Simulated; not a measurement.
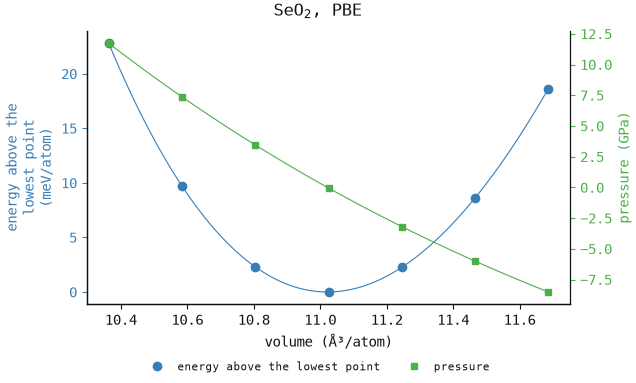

Plotted: energy above the lowest point and pressure against volume for SeO₂, space group Fm-3m (No. 225) (one of a set of cubic test structures, which need not be the stable phase).

Calculation (development build): equation of state of a cubic crystal from periodic Kohn-Sham density functional theory without spin, third-order Birch-Murnaghan fit to the free energies; pressure corrected for the finite basis. Level: PBE.

```tsv
setting	value
structure type	fluorite
atoms in cell	3
space group number	225
lattice centring	face-centred primitive
k mesh	37×37×37
occupation method	Fermi–Dirac
occupation width	0.06123 eV
wave cutoff	420 eV
datasets	soft-1 PAW
density tolerance	1e-07 eV
bands	18
density cutoff ratio	4
search for lower states	default
```

The numbers behind the figure:

```json
{"volume (Å³/atom)": "10.36", "energy above the lowest point (meV/atom)": "22.8", "pressure (GPa)": "11.7"}
{"volume (Å³/atom)": "10.58", "energy above the lowest point (meV/atom)": "9.7", "pressure (GPa)": "7.4"}
{"volume (Å³/atom)": "10.80", "energy above the lowest point (meV/atom)": "2.3", "pressure (GPa)": "3.5"}
{"volume (Å³/atom)": "11.02", "energy above the lowest point (meV/atom)": "0.0", "pressure (GPa)": "-0.1"}
{"volume (Å³/atom)": "11.25", "energy above the lowest point (meV/atom)": "2.3", "pressure (GPa)": "-3.2"}
{"volume (Å³/atom)": "11.47", "energy above the lowest point (meV/atom)": "8.6", "pressure (GPa)": "-6.0"}
{"volume (Å³/atom)": "11.69", "energy above the lowest point (meV/atom)": "18.6", "pressure (GPa)": "-8.5"}
```

Note: cubic model structure, not the ambient form.
